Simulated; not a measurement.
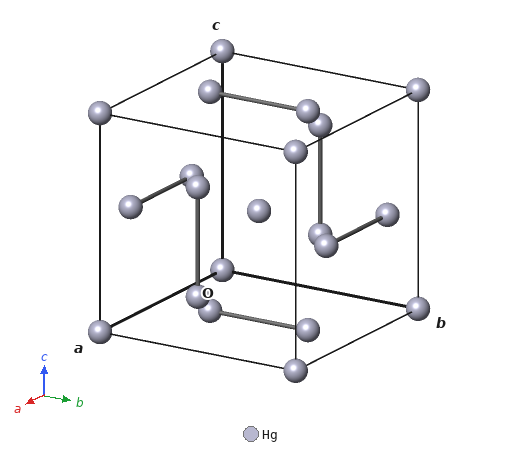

One unit cell is drawn above. Crystal: Hg, the input geometry of an electronic-structure calculation (not necessarily at equilibrium); the starting structure was generated, so it need not be a known form of this composition. The drawing is computed from the coordinates (standard cell, symmetry found to 0.002 Å).

```cif
data_structure
_symmetry_space_group_name_H-M 'P 1'
_symmetry_Int_Tables_number 1
_cell_length_a 6.3182
_cell_length_b 6.3182
_cell_length_c 6.3182
_cell_angle_alpha 90.000
_cell_angle_beta 90.000
_cell_angle_gamma 90.000
_cell_volume 252.22
loop_
_atom_site_label
_atom_site_type_symbol
_atom_site_fract_x
_atom_site_fract_y
_atom_site_fract_z
_atom_site_occupancy
Hg1 Hg 0.00000 0.00000 0.00000 1
Hg2 Hg 0.50000 0.50000 0.50000 1
Hg3 Hg 0.25000 0.00000 0.50000 1
Hg4 Hg 0.75000 0.00000 0.50000 1
Hg5 Hg 0.50000 0.25000 0.00000 1
Hg6 Hg 0.50000 0.75000 0.00000 1
Hg7 Hg 0.00000 0.50000 0.25000 1
Hg8 Hg 0.00000 0.50000 0.75000 1
```

Question: What is its point group?

Answer: m-3m (Oh), order 48, cubic system: three fourfold axes, four threefold axes, six twofold axes, nine mirror planes, an inversion centre.

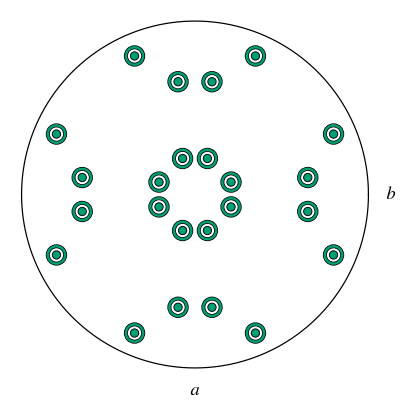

Stereographic projection: filled dots lie in the upper hemisphere, open rings in the lower. The poles are one general form. The c axis points at the viewer.

Question: What does this class allow?

Answer: Class m-3m is centrosymmetric, so neither piezoelectric nor pyroelectric; it is not chiral. Its Laue class is m-3m.

Run time: the run behind this (8 atoms in its input) took 13 s of wall time on 2 threads (processor not recorded). The program was a development build.
